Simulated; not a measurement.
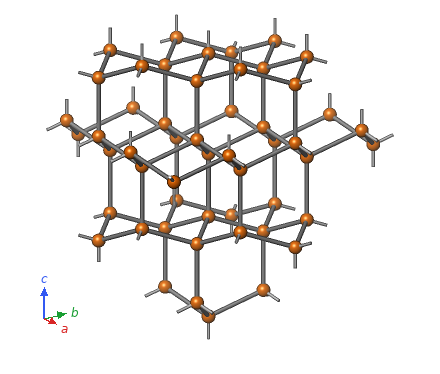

The picture shows a finite piece of the underlying net of a crystal structure, nodes on the atoms' positions. Nodes are coloured by topological kind. Short stubs are edges that leave the cut-out.

Question: Classify the net: periodicity, connectivity, name.

Answer: A uninodal 4-connected, three-periodic net. It is the lon net, known from lonsdaleite, wurtzite and tridymite.

Question: Give point symbol and coordination sequence.

Answer: 6^6, sequence 4, 12, 25, 44.

Origin of the net. System In₂SbAs (space group P3m1, No. 156); source of the atomic positions: the geometry relaxed with DFT, r2SCAN, plane waves, PAW; the starting structure was generated, so it need not be a known form of this composition. Bonds are taken as As–In below 3 Å and In–Sb below 3.2 Å; no other contact counts. Atoms with one bond or none are removed and atoms with two bonds are replaced by edges, until no such atom is left. As, Sb and In are 4-connected nodes.

Time and hardware: the r2SCAN relaxation behind this (4 atoms in its input) took 1.7 min of wall time on 2 threads (processor not recorded). The program was a development build.
